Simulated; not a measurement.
The calculation's input:

```
crystal:
  lattice:
    - [3.9817781009, -2.478e-07, 0.0]
    - [-1.9908888358, 3.4483211115, 0.0]
    - [0.0, 0.0, 30.2607076]
  atoms:
    - { symbol: Hf, position: [0.0, 0.0, 0.297415385] }
    - { symbol: Te, position: [0.6666666667, 0.3333333333, 0.3558649] }
    - { symbol: Te, position: [0.3333333333, 0.6666666667, 0.23896587] }
  periodic: [true, true, false]
basis:
  ecutwfc: 420
kpoints:
  mp_grid: { grid: [12, 12, 1] }
  band_path:
    path:
      - [0.0, 0.0, 0.0]
      - [0.5, 0.0, 0.0]
      - [0.33333333, 0.33333333, 0.0]
      - [0.0, 0.0, 0.0]
    npoints: 14
hamiltonian:
  xc: lda
scf:
  occupations: { method: gaussian, width: 0.1 }
  n_extra_bands: 7
output:
  forces: true
  stress: true
  eigenvalues: true
  populations: true
  dos: { projected: true, de: 0.02, nscf_kmesh: { grid: [15, 15, 1] } }
  bader: true
  write_density: true
  write_potential: true
  elf: true
  volumetric_format: npy
```

Launched as:

```sh
dft run input.yaml --threads 1 --pin off --max-ram 2048MiB --backend cpu --events-out ev --progress --plain --runs-dir out
```

A structure generated by program, which may or may not match a known phase; not relaxed (largest force 0.6 eV/Å).

These are results of DFT LDA, scalar-relativistic, plane waves, PAW, not measurements.

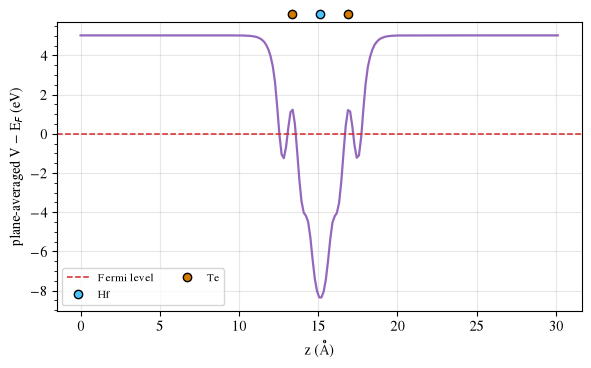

HfTe2. Plane average of the electrostatic potential energy of an electron across the slab. Circles mark the heights of the atoms.

In a PAW calculation such maps are meaningful between the atoms, not at the nuclei.

Read off the work function of this surface.

Answer. The potential is flat in the vacuum, 5.02 eV above the Fermi level; this is the work function, the same on both faces.

How thick is the slab, and how wide the vacuum?

Answer. The outermost nuclei are 3.5 Å apart, in 3 atomic planes; the rest of the cell's height, 26.7 Å, is vacuum.

Run time: the LDA single point behind this (3 atoms in its input) took 2.2 min of wall time on one thread of Arm Neoverse N1, with a peak memory of 0.71 GiB. The host was shared with other jobs. The program was a development build.
